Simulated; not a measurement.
# Si$_{48}$C$_{47}$ (charge −1): single-point calculation (part 1 of 2)

System: Si$_{48}$C$_{47}$ (defect cell, 95 atoms in the cell, total charge −1).
Method: DFT, r2SCAN, PAW, plane waves.

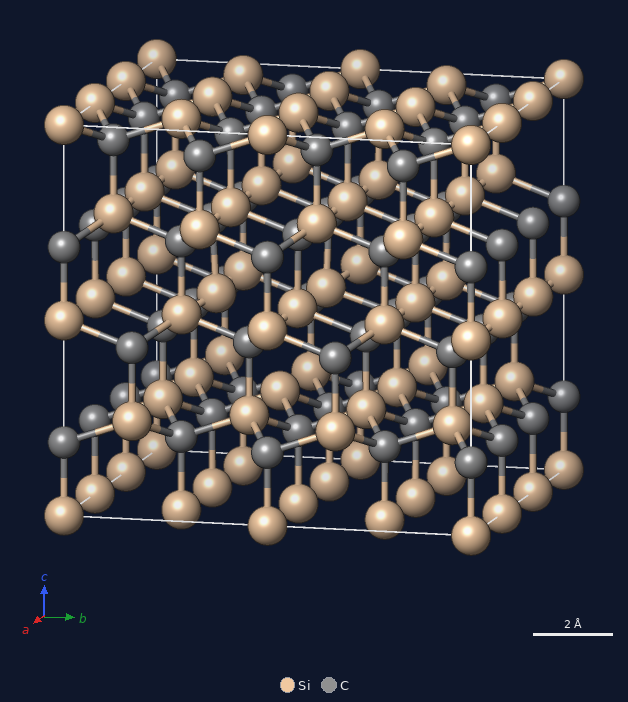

**Figure 1.** The structure (ball-and-stick view of the cell of the calculation, seen slightly off an axis). Near neighbours in the crystal (not all of them lie inside the picture): Si has 4 C at 1.88 to 1.90 Å; Si has 3 C at 1.91 to 1.93 Å; C has 4 Si at 1.88 to 1.93 Å.

## Summary

| quantity | value |
| --- | --- |
| outcome | converged |
| electrons treated | 381 |
| free energy | −42515.8200 eV |
| Fermi energy | 11.482 eV |
| net moment of the cell | 3.00 μB |
| largest force (length of the vector) | 0.088 eV/Å |
| hardware | 1 × NVIDIA GB300 Max-Q, 32 threads of Arm Neoverse-V2, 180 GiB of memory available, shared host |
| wall time | 7.3 s (CPU time 29 s) |
| peak memory | 3.5 GiB |

Warnings of the run: no lower state was ruled out. The k-point mesh may be coarse for a cell of this size, so the results may not be converged.

## The input
```yaml
crystal:
  lattice:
    - [9.234204, 0.000000, 0.000000]
    - [0.000000, 10.662740, 0.000000]
    - [0.000000, 0.000000, 10.075947]
  atoms:
    - { symbol: Si, position: [0.000301, 0.000424, 0.499790] }
    - { symbol: Si, position: [0.334317, 0.001204, 0.499632] }
    - { symbol: Si, position: [0.167850, 0.251027, 0.499293] }
    - { symbol: Si, position: [0.000504, 0.500207, 0.499518] }
    - { symbol: Si, position: [0.666189, 0.001423, 0.499689] }
    - { symbol: Si, position: [0.499952, 0.260627, 0.498321], spin: 0.25 }
    - { symbol: Si, position: [0.344125, 0.494833, 0.497936], spin: 0.25 }
    - { symbol: Si, position: [0.167630, 0.748944, 0.499578] }
    - { symbol: Si, position: [0.832491, 0.251122, 0.499385] }
    - { symbol: Si, position: [0.656879, 0.495307, 0.498321], spin: 0.25 }
    - { symbol: Si, position: [0.500306, 0.749164, 0.499298] }
    - { symbol: Si, position: [0.833100, 0.749197, 0.499652] }
    - { symbol: Si, position: [0.000047, 0.167420, 0.250478] }
    - { symbol: Si, position: [0.333720, 0.167291, 0.250669] }
    - { symbol: Si, position: [0.167009, 0.417269, 0.250687] }
    - { symbol: Si, position: [0.000126, 0.666736, 0.250002] }
    - { symbol: Si, position: [0.666375, 0.167428, 0.250719] }
    - { symbol: Si, position: [0.499795, 0.417203, 0.256954], spin: 0.25 }
    - { symbol: Si, position: [0.333462, 0.666574, 0.250474] }
    - { symbol: Si, position: [0.166852, 0.916935, 0.250408] }
    - { symbol: Si, position: [0.833000, 0.417275, 0.250808] }
    - { symbol: Si, position: [0.666743, 0.666684, 0.250595] }
    - { symbol: Si, position: [0.500111, 0.916924, 0.250245] }
    - { symbol: Si, position: [0.833357, 0.917000, 0.250427] }
    - { symbol: Si, position: [0.166934, 0.083958, 0.749716] }
    - { symbol: Si, position: [0.000126, 0.333747, 0.749603] }
    - { symbol: Si, position: [0.500088, 0.084252, 0.749349] }
    - { symbol: Si, position: [0.333987, 0.333989, 0.749972] }
    - { symbol: Si, position: [0.167277, 0.583135, 0.748938] }
    - { symbol: Si, position: [0.000155, 0.833498, 0.749620] }
    - { symbol: Si, position: [0.833261, 0.083957, 0.749741] }
    - { symbol: Si, position: [0.666146, 0.334015, 0.750061] }
    - { symbol: Si, position: [0.500134, 0.582968, 0.749881] }
    - { symbol: Si, position: [0.333616, 0.833565, 0.749624] }
    - { symbol: Si, position: [0.833112, 0.583256, 0.749237] }
    - { symbol: Si, position: [0.666609, 0.833610, 0.749653] }
    - { symbol: Si, position: [0.000082, 0.000392, 0.000012] }
    - { symbol: Si, position: [0.333593, 0.000291, 0.000008] }
    - { symbol: Si, position: [0.166823, 0.250546, 0.000164] }
    - { symbol: Si, position: [0.000071, 0.500542, 0.999926] }
    - { symbol: Si, position: [0.666551, 0.000342, 0.000067] }
    - { symbol: Si, position: [0.500027, 0.250759, 0.000618] }
    - { symbol: Si, position: [0.333685, 0.500215, 0.000358] }
    - { symbol: Si, position: [0.166734, 0.750047, 0.999839] }
    - { symbol: Si, position: [0.833284, 0.250550, 0.000221] }
    - { symbol: Si, position: [0.666343, 0.500190, 0.000611] }
    - { symbol: Si, position: [0.500091, 0.750113, 0.000059] }
    - { symbol: Si, position: [0.833495, 0.750089, 0.999928] }
    - { symbol: C, position: [0.000145, 0.000508, 0.187544] }
    - { symbol: C, position: [0.333405, 0.000305, 0.187393] }
    - { symbol: C, position: [0.166819, 0.250401, 0.187290] }
    - { symbol: C, position: [0.000017, 0.500179, 0.187227] }
    - { symbol: C, position: [0.666876, 0.000384, 0.187459] }
    - { symbol: C, position: [0.500076, 0.250229, 0.187685] }
    - { symbol: C, position: [0.333094, 0.500539, 0.187280] }
    - { symbol: C, position: [0.166799, 0.750442, 0.187270] }
    - { symbol: C, position: [0.833411, 0.250424, 0.187352] }
    - { symbol: C, position: [0.666969, 0.500524, 0.187683] }
    - { symbol: C, position: [0.500149, 0.750324, 0.187223] }
    - { symbol: C, position: [0.833583, 0.750479, 0.187335] }
    - { symbol: C, position: [0.000048, 0.000376, 0.687469] }
    - { symbol: C, position: [0.333405, 0.000359, 0.687261] }
    - { symbol: C, position: [0.166928, 0.250470, 0.687251] }
    - { symbol: C, position: [0.000182, 0.500277, 0.687043] }
    - { symbol: C, position: [0.666678, 0.000370, 0.687285] }
    - { symbol: C, position: [0.500001, 0.250519, 0.688593] }
    - { symbol: C, position: [0.333818, 0.500059, 0.688192] }
    - { symbol: C, position: [0.166808, 0.750198, 0.687164] }
    - { symbol: C, position: [0.833082, 0.250515, 0.687349] }
    - { symbol: C, position: [0.666601, 0.500221, 0.688585] }
    - { symbol: C, position: [0.500066, 0.750032, 0.687219] }
    - { symbol: C, position: [0.833330, 0.750239, 0.687240] }
    - { symbol: C, position: [0.000080, 0.167226, 0.438438] }
    - { symbol: C, position: [0.333932, 0.167243, 0.437827] }
    - { symbol: C, position: [0.167742, 0.417256, 0.437788] }
    - { symbol: C, position: [0.000392, 0.666777, 0.437856] }
    - { symbol: C, position: [0.666244, 0.167639, 0.437913] }
    - { symbol: C, position: [0.333922, 0.666060, 0.437691] }
    - { symbol: C, position: [0.167090, 0.916705, 0.438359] }
    - { symbol: C, position: [0.833078, 0.417306, 0.438013] }
    - { symbol: C, position: [0.666839, 0.666492, 0.437788] }
    - { symbol: C, position: [0.500256, 0.916783, 0.438169] }
    - { symbol: C, position: [0.833484, 0.916881, 0.438381] }
    - { symbol: C, position: [0.166789, 0.083691, 0.937940] }
    - { symbol: C, position: [0.000065, 0.333702, 0.937825] }
    - { symbol: C, position: [0.500059, 0.083375, 0.938012] }
    - { symbol: C, position: [0.333294, 0.333616, 0.938357] }
    - { symbol: C, position: [0.166543, 0.583774, 0.937539] }
    - { symbol: C, position: [0.000105, 0.833773, 0.937806] }
    - { symbol: C, position: [0.833376, 0.083714, 0.937983] }
    - { symbol: C, position: [0.666830, 0.333621, 0.938473] }
    - { symbol: C, position: [0.500101, 0.583755, 0.938267] }
    - { symbol: C, position: [0.333394, 0.833590, 0.937793] }
    - { symbol: C, position: [0.833612, 0.583757, 0.937839] }
    - { symbol: C, position: [0.666831, 0.833633, 0.937871] }
  symmetry: { detect: false }
kpoints:
  mp_grid: { grid: [1, 1, 1], shift: [0.25, 0.25, 0.25] }
hamiltonian:
  xc: r2scan
total_charge: -1
magnetization:
  spin_polarized: true
scf:
  occupations: { method: fermi_dirac, width: 0.01 }
output:
  forces: true
  eigenvalues: true
  populations: true
  charged_corrections: { epsilon: 9.7 }
  eigenstates: { kpoints: [[0.25, 0.25, 0.25]], e_range: [-6.0, 6.0], localisation: true }
```

Command:
```bash
dft run in.yaml --threads 32 --pin off --max-ram 171000MiB --runs-dir r --events-out ev --progress --plain --backend cuda --devices 0,
```

## Output
```
Pseudopotentials: kind: paw
Functional definition: r2SCAN
  parameter k0 = 0.174
  parameter k1 = 0.065
  parameter a1 = 4.9479
  exchange = r2scan_x(k0 = k0, k1 = k1, a1 = a1)
  correlation = r2scan_c
Crystal: 95 atoms, lattice volume = 992.097 Å³
Basis set: ecut = 500 eV, 25207 PW (Γ), exchange–correlation on 288×320×300 points (64 copies of the dense FFT grid, shifted against one another)
Bands: 286, of which v1, the nominal top of the filled ones, is band 191 counted from 1 (190 counted from 0)
Symmetry: 1 space group operations
k-points: 1
Non-local potential: Si, projectors of the file, l = 0: 2, l = 1: 2, l = 2: 2
Non-local potential: C, projectors of the file, l = 0: 2, l = 1: 2, l = 2: 1
PAW form: soft (Blöchl's): semilocal exchange-correlation on the pseudo side does not see the compensation charge
PAW frozen core: Si, regenerated for the run's functional (the file was generated under x = pbe(κ = 0.804, μ = 0.2195149727645171), c = pbe(β = 0.06672455060314922))
PAW frozen core: C, regenerated for the run's functional (the file was generated under x = pbe(κ = 0.804, μ = 0.2195149727645171), c = pbe(β = 0.06672455060314922))
PAW one-centre angular grid: Si, 302 points (default); XC on 160 Gauss nodes
PAW one-centre angular grid: C, 302 points (default); XC on 239 of its mesh's 2573 points in the sphere
Initial density: superposition of atomic densities (chi_scale 0.1, normalization cell)
Starting moments: Σ|m| = 1 μB on 4 of 95 sites
Initial wavefunctions: pseudopotential atomic-orbital guess
Functional: x = r2scan, c = r2scan; τ floored in thin density (d = 2e-4 eV/Å³)
SCF iter   1: F=—  HF=-42575.315600 eV  |F-HF|=—  |Δ(HF+E_count)|=         —  Δρ=7.14e-2 (↑7.14e-2 ↓7.13e-2)  dr2=2.51e2  dr2_τ=6.89e0  dr2_m=1.99e-2  M=1.087 μB ∫|m|=1.114 μB  β_m=0.30  ethr=3.10e-3  ⟨swp⟩=6.0  Hψ=2368  notcnv=0  defer=170
preconditioner: auto → Resta (q_TF=auto, 2.326 Å⁻¹)  ε∞=3.9  [insulator: Δε(μ)=0.024 eV  Ē_g=13.505 eV  σ=0.010 eV  W_gap=0.53  n_scr=218 (ndim 8)  ℏωp=23.0 eV  f_vac=0.000  D(μ)=40.01/eV (n_scr^D=330)  ε∞_Penn≈3.9]
spin=Collinear: Resta preconditioning applied to the charge; magnetization (m = ρ↑ − ρ↓) channel mixes plain (no charge-response kernel on spin).
SCF iter   2: F=—  HF=-42529.106594 eV  |F-HF|=—  |Δ(HF+E_count)|=    4.62e1  Δρ=4.18e-2 (↑4.18e-2 ↓4.13e-2)  dr2=8.21e1  dr2_τ=5.71e-1  dr2_m=1.48e-1  M=2.987 μB ∫|m|=2.990 μB  β_m=1.00  ethr=3.10e-3  ⟨swp⟩=3.0  Hψ=1058  notcnv=0  defer=180  κ⁻¹=1.0e0(r=1)
SCF iter   3: F=—  HF=-42513.660146 eV  |F-HF|=—  |Δ(HF+E_count)|=    1.54e1  Δρ=1.46e-2 (↑1.46e-2 ↓1.45e-2)  dr2=5.15e0  dr2_τ=4.09e-1  dr2_m=7.80e-3  M=3.000 μB ∫|m|=3.092 μB  β_m=1.00  ethr=3.10e-3  ⟨swp⟩=3.0  Hψ=1058  notcnv=0  defer=178  κ⁻¹=9.6e-3(r=2)
SCF iter   4: F=—  HF=-42515.508203 eV  |F-HF|=—  |Δ(HF+E_count)|=    1.85e0  Δρ=7.92e-3 (↑7.92e-3 ↓7.91e-3)  dr2=1.47e0  dr2_τ=1.06e-2  dr2_m=1.04e-3  M=3.000 μB ∫|m|=3.144 μB  β_m=1.00  ethr=1.35e-3  ⟨swp⟩=2.0  Hψ=538  notcnv=0  defer=178  κ⁻¹=3.2e-3(r=3)
SCF iter   5: F=—  HF=-42515.825404 eV  |F-HF|=—  |Δ(HF+E_count)|=   3.17e-1  Δρ=1.20e-3 (↑1.20e-3 ↓1.19e-3)  dr2=4.20e-2  dr2_τ=5.15e-4  dr2_m=1.18e-4  M=3.000 μB ∫|m|=3.161 μB  β_m=1.20  ethr=3.87e-4  ⟨swp⟩=3.0  Hψ=788  notcnv=0  defer=178
Mixer restart at iter 5: flushing history
spin-set hold released at iteration 5 (site moments contracting): the magnetisation degrees of freedom join the quasi-Newton model from the next iteration; the mixer history was flushed
SCF iter   6: F=—  HF=-42515.819990 eV  |F-HF|=—  |Δ(HF+E_count)|=   5.41e-3  Δρ=8.72e-4 (↑8.72e-4 ↓8.70e-4)  dr2=1.95e-2  dr2_τ=1.50e-4  dr2_m=3.33e-6  M=3.000 μB ∫|m|=3.169 μB  β_m=1.20  ethr=1.10e-5  ⟨swp⟩=2.5  Hψ=411  notcnv=0  defer=178  κ⁻¹=1.0e0(r=1)
SCF iter   7: F=—  HF=-42515.818067 eV  |F-HF|=—  |Δ(HF+E_count)|=   1.92e-3  Δρ=3.17e-4 (↑3.16e-4 ↓3.17e-4)  dr2=2.39e-3  dr2_τ=2.36e-5  dr2_m=5.14e-6  M=3.000 μB ∫|m|=3.172 μB  β_m=1.20  ethr=5.11e-6  ⟨swp⟩=4.0  Hψ=795  notcnv=0  defer=178  κ⁻¹=2.1e-2(r=2)
SCF iter   8: F=—  HF=-42515.819999 eV  |F-HF|=—  |Δ(HF+E_count)|=   1.93e-3  Δρ=1.14e-4 (↑1.11e-4 ↓1.14e-4)  dr2=5.28e-4  dr2_τ=4.16e-6  dr2_m=1.41e-6  M=3.000 μB ∫|m|=3.171 μB  β_m=1.20  ethr=6.28e-7  ⟨swp⟩=2.0  Hψ=686  notcnv=0  defer=178  κ⁻¹=1.1e-2(r=3)
SCF iter   9: F=—  HF=-42515.820308 eV  |F-HF|=—  |Δ(HF+E_count)|=   3.09e-4  Δρ=2.98e-5 (↑2.92e-5 ↓2.98e-5)  dr2=3.20e-5  dr2_τ=1.45e-7  dr2_m=7.88e-7  M=3.000 μB ∫|m|=3.170 μB  β_m=1.20  ethr=1.38e-7  ⟨swp⟩=2.0  Hψ=680  notcnv=0  defer=178  κ⁻¹=2.6e-3(r=4)
SCF iter  10: F=—  HF=-42515.820033 eV  |F-HF|=—  |Δ(HF+E_count)|=   2.75e-4  Δρ=2.09e-5 (↑2.04e-5 ↓2.09e-5)  dr2=1.21e-5  dr2_τ=5.70e-8  dr2_m=9.79e-8  M=3.000 μB ∫|m|=3.170 μB  β_m=1.20  ethr=8.40e-9  ⟨swp⟩=2.0  Hψ=855  notcnv=0  defer=178  κ⁻¹=2.2e-4(r=5)
SCF iter  11: F=—  HF=-42515.820015 eV  |F-HF|=—  |Δ(HF+E_count)|=   1.85e-5  Δρ=9.22e-6 (↑9.22e-6 ↓9.14e-6)  dr2=1.84e-6  dr2_τ=1.12e-8  dr2_m=4.04e-8  M=3.000 μB ∫|m|=3.170 μB  β_m=1.20  ethr=3.18e-9  ⟨swp⟩=2.0  Hψ=681  notcnv=0  defer=178  κ⁻¹=3.5e-5(r=6)
SCF iter  12: F=—  HF=-42515.820014 eV  |F-HF|=—  |Δ(HF+E_count)|=   7.54e-7  Δρ=3.91e-6 (↑3.91e-6 ↓3.83e-6)  dr2=3.68e-7  dr2_τ=2.20e-9  dr2_m=6.61e-9  M=3.000 μB ∫|m|=3.170 μB  β_m=1.20  ethr=4.82e-10  ⟨swp⟩=2.0  Hψ=728  notcnv=0  defer=178  κ⁻¹=1.5e-5(r=7)
SCF iter  13: F=—  HF=-42515.820014 eV  |F-HF|=—  |Δ(HF+E_count)|=   2.05e-7  Δρ=1.49e-6 (↑1.41e-6 ↓1.49e-6)  dr2=6.75e-8  dr2_τ=3.15e-10  dr2_m=1.42e-9  M=3.000 μB ∫|m|=3.170 μB  β_m=1.20  ethr=2.62e-11  ⟨swp⟩=18.0  Hψ=3824  notcnv=0  κ⁻¹=3.1e-6(r=8)
SCF iter  14: F=-42515.820014 eV  HF=-42515.820014 eV  |F-HF|=4.57e-8  |Δ(HF+E_count)|=   7.63e-8  Δρ=4.96e-7 (↑4.74e-7 ↓4.96e-7)  dr2=7.29e-9  dr2_τ=6.28e-11  dr2_m=1.61e-10  M=3.000 μB ∫|m|=3.170 μB  ethr=1.77e-11  ⟨swp⟩=3.0  Hψ=1283  notcnv=0
SCF 1 converged in 14 iterations: F = -42515.820014 eV  dr2 = 7.29e-9
  greatest PAW one-centre occupation: 0.668 electrons in one spin orbital (limit 2), on the Si atom at site 9 (counted from 0), in its partial waves of l = 0
```

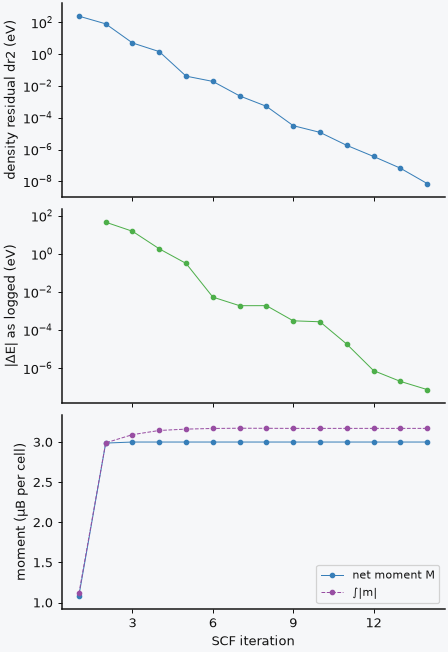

**Figure 2.** Convergence of the self-consistent field: density residual dr2, size of the energy change and magnetic moment against the SCF iteration. The residual falls at every step. The net moment goes from 1.1 to 3.0 μB per cell.

```
this state was not tested for a lower state beside it, because the mixer in use, unlike msr1, does not test its closes by its own steps (another_mixer; see scf.mixing.algorithm and scf.lower_state_search)
NSCF: frozen V_eff on 1 k-points
SCF converged after 14 iterations
Magnetization: 3.0000 μB (192.0000 up, 189.0000 down)
Absolute magnetization: 3.1751 μB (∫|ρ↑−ρ↓|, with the PAW one-centre terms)
Spin contamination: 0.0129 ħ² per cell (⟨S²⟩ above its minimum at these occupations)
Per-site moments (μB) at R_I (Å): [(0.0015501877163290841, 0.7767111402225118), (0.006492464024544293, 0.7741656241915604), (0.0010068829335954156, 0.7745403093240181), (0.013404719158563772, 0.7761714997749839), (0.0061697898590316715, 0.7748587629127089), (0.11608201478305569, 0.7920815906909044), (0.11458986982036476, 0.7920739769331557), (0.007526705241953148, 0.7747841974810181), (0.001461433
Free energy (F): -42515.820014 eV
Harris-Foulkes:  -42515.820014 eV  (|F-HF|=4.57e-8)
Internal energy: -42515.820014 eV  (E = F + TS)
E sigma→0 (E₀):  -42515.820014 eV
Fermi energy:    11.481975 eV
--- Per-component energies (eV) ---
  E_band       = 1202.263192
  E_kinetic    = 6444.390426
  E_local      = -4998.716825  (includes V_loc(G=0)·N_el)
  E_nonlocal   = 2394.502556
  E_hartree    = 1583.397562
  E_xc         = -4823.591874
  E_vxc        = -5638.328173  (∫ρ·V_xc dr)
  E_paw        = -29672.398511  (= ΣΔE_a)
  E_vpaw       = -431.155307  (= ΣTr[D̂ρ^β])
  E_aug_tail   = 0.000387  (compensation charges beyond the density's cutoff)
  E_vtau       = 264.771810  (kinetic-family band-sum trace: ∫τ·v_τ [+ j·A + Jᵃ·Aᵃ] dr)
  E_ewald      = -13438.570587
  E_core_change = -4.833149  (= ΣΔE_core)
  E_smearing   = -0.000000  (= −TS)
  E_closure    = 0.000000  (closes the sum)
  E_deformation_potential = -17.969730  (in the stress; not in F)
  Σ components = -42515.820014   (vs F -42515.820014, Δ=0.00e0)
```
